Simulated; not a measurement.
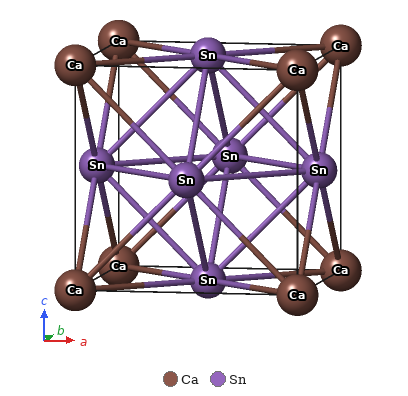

Figure: ball-and-stick view slightly off an axis. The box is the conventional unit cell; atoms on or close to its faces, edges and corners are drawn wherever they repeat. Cell: a = 4.78 Å, b = 4.78 Å, c = 4.78 Å, α = 90.00°, β = 90.00°, γ = 90.00°.

Its origin is a structure type known for this compound. Earlier steps of the study may have refined or changed the cell and positions. It went into a calculation with the program.

### Notes on the structure:

The structure is one of CaSn3. Space group Pm-3m (No. 221), lattice primitive cubic. Prototype: Cu₃Au (L1₂) type. Cell content 1 Ca, 3 Sn; Z = 1. Within bonding distance, the neighbour counts come to Ca 12 and Sn 12.

Electronic-structure method: unnamed code, DFT PBE, scalar-relativistic, plane waves, PAW. Parameters: a basis cut at 420 eV, the zone sampled with 8×8×8 points, Gaussian smearing of 0.05 eV, no spin polarisation.

### How large a gap does the method give, if there is one?

No gap: in this calculation bands cross the Fermi level.

### List the Bader charges.

Ca +1.26 e; Sn -0.42 e.

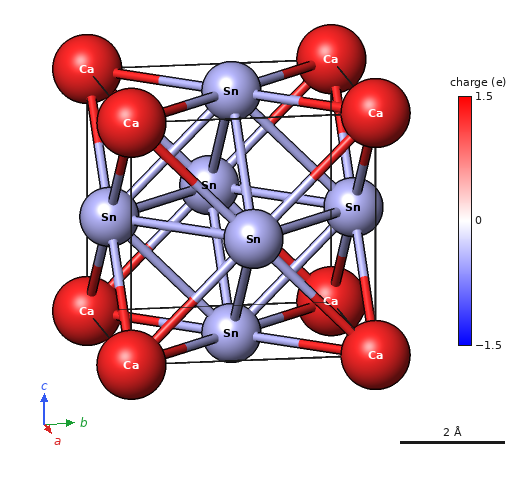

The atoms coloured by those charges. The run's cell of 4 atoms is drawn.

### Can this geometry be taken as optimised?

Yes. All forces vanish to within 0.01 eV/Å. The pressure is 0.0 GPa, close to zero.

Timing: the PBE single point behind this (4 atoms in its input) took 43 s of wall time on 2 threads (processor not recorded). Command: `dft run input.yaml --threads 2 --pin off --max-ram 2662MiB --backend cpu --events-out ev --progress --plain --runs-dir out`. The program was a development build.
